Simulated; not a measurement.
# Ta: one change and its effect

System: Ta (P6₃/mmc, 2 atoms in the cell).
Method of the first run: DFT, PBE, all-electron LAPW, scalar-relativistic, no spin polarisation.

Text and figures count atoms from 1; the logs count them from 0 in places.

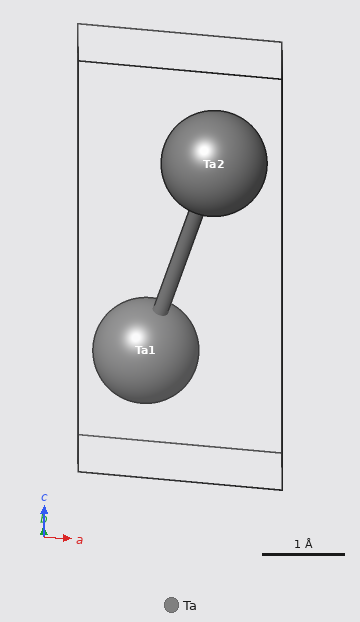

**Figure 1.** The structure as given in the input (ball-and-stick view of the cell of the calculation, seen at an oblique angle; atoms are numbered from 1 in the order of the input). Near neighbours in the crystal (not all of them lie inside the picture): Ta has 12 Ta at 2.90 to 3.06 Å.

**Input, the first run**
```yaml
crystal:
  lattice:
    - [2.903923968, 0.0, 0.0]
    - [-1.451961984, 2.514871927, 0.0]
    - [0.0, 0.0, 5.1308977023]
  atoms:
    - { symbol: Ta, position: [0.3333333333, 0.6666666667, 0.25] }
    - { symbol: Ta, position: [0.6666666667, 0.3333333333, 0.75] }
kpoints:
  mp_grid: { grid: [13, 13, 7] }
scf:
  occupations: { method: fermi_dirac, width: 0.15 }
hamiltonian:
  xc: pbe
  pseudopotentials: { kind: all_electron, lapw: { basis_error: 0.001 } }
output:
  forces: true
  stress: true
  eigenvalues: true
```

Hardware: 1 thread of an x86-64 CPU, shared host.

**Output, shortened to warnings, some set-up lines, iterations and results (the first run)**
```
Basis set: ecut = 251.33201991095 eV, 337 PW (Γ), exchange–correlation at level 2
Symmetry: 24 space group operations
k-points: 84 of 1183
Initial density: superposition of atomic densities (chi_scale 0.1, normalization cell)
[...]
SCF iter   1: F=—  HF=-849138.031522 eV  |F-HF|=—  |Δ(HF+E_count)|=         —  Δρ=2.79e-2  dr2=2.00e-1  ethr=2.69e-4  ⟨swp⟩=2.7  Hψ=23409  notcnv=0
SCF iter   2: F=—  HF=-849137.785288 eV  |F-HF|=—  |Δ(HF+E_count)|=   2.46e-1  Δρ=1.58e-2  dr2=7.65e-2  ethr=2.69e-4  ⟨swp⟩=2.0  Hψ=11320  notcnv=0
SCF iter   3: F=—  HF=-849137.757537 eV  |F-HF|=—  |Δ(HF+E_count)|=   2.78e-2  Δρ=1.06e-2  dr2=3.73e-2  ethr=1.03e-4  ⟨swp⟩=2.0  Hψ=11320  notcnv=0
SCF iter   4: F=—  HF=-849137.746582 eV  |F-HF|=—  |Δ(HF+E_count)|=         —  Δρ=5.55e-3  dr2=1.18e-2  ethr=5.04e-5  ⟨swp⟩=2.0  Hψ=11296  notcnv=0
SCF iter   5: F=—  HF=-849137.746603 eV  |F-HF|=—  |Δ(HF+E_count)|=   2.11e-5  Δρ=1.28e-3  dr2=6.95e-4  ethr=9.40e-7  ⟨swp⟩=2.0  Hψ=19084  notcnv=0
SCF iter   6: F=—  HF=-849137.746678 eV  |F-HF|=—  |Δ(HF+E_count)|=   7.54e-5  Δρ=3.64e-4  dr2=5.03e-5  ethr=9.39e-7  ⟨swp⟩=2.0  Hψ=11320  notcnv=0
SCF iter   7: F=—  HF=-849137.746676 eV  |F-HF|=—  |Δ(HF+E_count)|=   2.36e-6  Δρ=9.57e-5  dr2=4.45e-6  ethr=6.80e-8  ⟨swp⟩=2.0  Hψ=11320  notcnv=0
SCF iter   8: F=—  HF=-849137.746675 eV  |F-HF|=—  |Δ(HF+E_count)|=   7.08e-7  Δρ=2.53e-5  dr2=2.59e-7  ethr=6.01e-9  ⟨swp⟩=2.0  Hψ=11320  notcnv=0
SCF iter   9: F=-849137.746675 eV  HF=-849137.746675 eV  |F-HF|=2.44e-9  |Δ(HF+E_count)|=   4.24e-8  Δρ=7.02e-6  dr2=1.51e-8  ethr=3.50e-10  ⟨swp⟩=2.0  Hψ=11320  notcnv=0
SCF 1 converged in 9 iterations: F = -849137.746675 eV  dr2 = 1.51e-8
SCF converged after 9 iterations
Free energy (F): -849137.746675 eV
Harris-Foulkes:  -849137.746675 eV  (|F-HF|=2.44e-9)
Internal energy: -849137.550449 eV  (E = F + TS)
E sigma→0 (E₀):  -849137.648562 eV
Entropy (-TS):   -0.196226 eV (-98.113 meV/atom)
Fermi energy:    24.167520 eV
--- Per-component energies (eV) ---
  E_band       = -3783.132738
  E_kinetic    = 947869.595347
  E_xc         = -17246.309016
  E_electrostatic = -1779760.836780  (all electrons and nuclei)
  E_smearing   = -0.196226  (= −TS)
  E_closure    = 0.000000  (closes the sum)
  E_atoms      = -849118.739113  (free atoms, spherical and without spin; not in F)
  Σ components = -849137.746675   (vs F -849137.746675, Δ=0.00e0)
  Basis errors (estimates in eV, not in F): energy 2.6e-4 per atom: plane waves 2.1e-4 (1.1e-4 summed), levels above the bands 9.5e-31, relativity 6.8e-8, radial functions 4.2e-5, core shells 8.4e-7; eigenvalues (radial functions only) 7.1e-7; not estimated: angular momenta, meshes, grids; target …
--- Forces (eV/Å), atoms counted from 1 ---
  atom   1  Ta    -0.00000000    -0.00000000     0.00000000
  atom   2  Ta     0.00000000     0.00000000    -0.00000000
  max |Σ_I F_I| component: 2.78e-17 eV/Å
--- Stress (GPa, compression-positive) ---
        0.411515       0.000000      -0.000000
        0.000000       0.411515       0.000000
       -0.000000       0.000000       0.744434
  P = ⅓ Tr σ = 0.5225 GPa (5.225 kbar)
```

The second run used a changed input.

**The two runs side by side**

```csv
quantity,the first run,the second run
outcome,converged,converged
free energy per atom (eV),−424568.8733,−424568.8239
"energy per atom, smearing taken to zero (eV)",−424568.8243,−424568.8239
pressure (GPa),0.52,0.03
largest force (eV/Å),0.000,0.000
SCF iterations,9,9
irreducible k-points,84,84
plane waves at Γ,337,337
wall time (shared host),21 s,19 s
```

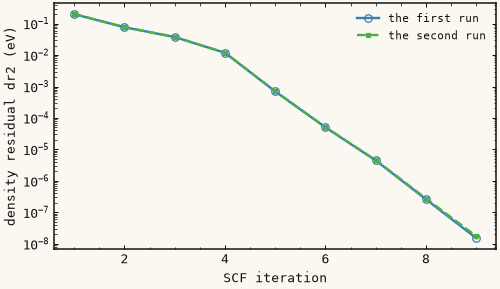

**Figure 2.** Convergence of the two runs: density residual dr2 against the SCF iteration. The first run takes 9 iterations in all, and the second run takes 9.

Which change of the input explains these differences?

The change (lines with − go, lines with + come):
```diff
-  occupations: { method: fermi_dirac, width: 0.15 }
+  occupations: { method: tetrahedron }
```

The energy of the second run (smearing taken to zero) is 0.37 meV per atom higher, which measures how much it depends on this numerical setting. The pressure goes from 0.52 to 0.03 GPa. The number of SCF iterations is the same.

**Output, shortened to warnings, some set-up lines, iterations and results (the second run)**
```
Warning: output.forces, output.stress, relax.cell or npt_langevin: where a Kohn–Sham band that disperses or a degenerate level is filled in part under the method tetrahedron, the forces or the stress that this run publishes need not agree with its energy (scf.occupations.method in the input reference, under Limitations); prefer a smearing scheme for the forces or the stress
Basis set: ecut = 251.33201991095 eV, 337 PW (Γ), exchange–correlation at level 2
Symmetry: 24 space group operations
k-points: 84 of 1183
Initial density: superposition of atomic densities (chi_scale 0.1, normalization cell)
[...]
SCF iter   1: F=—  HF=-849137.934126 eV  |F-HF|=—  |Δ(HF+E_count)|=         —  Δρ=2.80e-2  dr2=2.01e-1  ethr=2.71e-4  ⟨swp⟩=2.7  Hψ=23404  notcnv=0
SCF iter   2: F=—  HF=-849137.686708 eV  |F-HF|=—  |Δ(HF+E_count)|=   2.47e-1  Δρ=1.59e-2  dr2=7.74e-2  ethr=2.71e-4  ⟨swp⟩=2.0  Hψ=11845  notcnv=0
SCF iter   3: F=—  HF=-849137.658769 eV  |F-HF|=—  |Δ(HF+E_count)|=   2.79e-2  Δρ=1.06e-2  dr2=3.77e-2  ethr=1.05e-4  ⟨swp⟩=2.0  Hψ=11844  notcnv=0
SCF iter   4: F=—  HF=-849137.647729 eV  |F-HF|=—  |Δ(HF+E_count)|=         —  Δρ=5.57e-3  dr2=1.19e-2  ethr=5.09e-5  ⟨swp⟩=2.0  Hψ=11816  notcnv=0
SCF iter   5: F=—  HF=-849137.647748 eV  |F-HF|=—  |Δ(HF+E_count)|=   1.92e-5  Δρ=1.30e-3  dr2=7.09e-4  ethr=9.60e-7  ⟨swp⟩=2.0  Hψ=20131  notcnv=0
SCF iter   6: F=—  HF=-849137.647829 eV  |F-HF|=—  |Δ(HF+E_count)|=   8.10e-5  Δρ=3.67e-4  dr2=5.10e-5  ethr=9.58e-7  ⟨swp⟩=2.0  Hψ=11844  notcnv=0
SCF iter   7: F=—  HF=-849137.647827 eV  |F-HF|=—  |Δ(HF+E_count)|=   2.37e-6  Δρ=9.73e-5  dr2=4.57e-6  ethr=6.89e-8  ⟨swp⟩=2.0  Hψ=11844  notcnv=0
SCF iter   8: F=—  HF=-849137.647826 eV  |F-HF|=—  |Δ(HF+E_count)|=   7.24e-7  Δρ=2.59e-5  dr2=2.75e-7  ethr=6.18e-9  ⟨swp⟩=2.1  Hψ=11850  notcnv=0
SCF iter   9: F=-849137.647825 eV  HF=-849137.647825 eV  |F-HF|=4.19e-9  |Δ(HF+E_count)|=   3.90e-7  Δρ=7.46e-6  dr2=1.74e-8  ethr=3.72e-10  ⟨swp⟩=2.0  Hψ=11846  notcnv=0
SCF 1 converged in 9 iterations: F = -849137.647825 eV  dr2 = 1.74e-8
SCF converged after 9 iterations
Stability not checked: this state was not tested for a lower state beside it, because cold or Methfessel-Paxton smearing, or corrected tetrahedra, fill the levels in a way that the test cannot read (fill_not_monotonic; see scf.lower_state_search)
Free energy (F): -849137.647825 eV
Harris-Foulkes:  -849137.647825 eV  (|F-HF|=4.19e-9)
Internal energy: -849137.647712 eV  (E = F + TS)
E sigma→0 (E₀):  -849137.647825 eV
Entropy (-TS):   -0.000113 eV (-0.057 meV/atom)
Fermi energy:    24.166801 eV
--- Per-component energies (eV) ---
  E_band       = -3783.448280
  E_kinetic    = 947869.348041
  E_xc         = -17246.298362
  E_electrostatic = -1779760.697391  (all electrons and nuclei)
  E_smearing   = -0.000113  (= −TS)
  E_closure    = 0.000000  (closes the sum)
  E_atoms      = -849118.739113  (free atoms, spherical and without spin; not in F)
  Σ components = -849137.647825   (vs F -849137.647825, Δ=0.00e0)
  Basis errors (estimates in eV, not in F): energy 2.6e-4 per atom: plane waves 2.1e-4 (1.1e-4 summed), levels above the bands 0.0e0, relativity 6.9e-8, radial functions 4.4e-5, core shells 8.4e-7; eigenvalues (radial functions only) 7.1e-7; not estimated: angular momenta, meshes, grids; target …
--- Forces (eV/Å), atoms counted from 1 ---
  atom   1  Ta    -0.00000000    -0.00000000     0.00000000
  atom   2  Ta     0.00000000     0.00000000    -0.00000000
  max |Σ_I F_I| component: 3.70e-17 eV/Å
--- Stress (GPa, compression-positive) ---
       -0.046014       0.000000      -0.000000
       -0.000000      -0.046014       0.000000
       -0.000000       0.000000       0.180484
  P = ⅓ Tr σ = 0.0295 GPa (0.295 kbar)
```

For both runs: Spin–orbit coupling is left out, which matters for Ta. For the second run: Warnings: forces and stress from tetrahedron occupations may miss the slope of the energy.
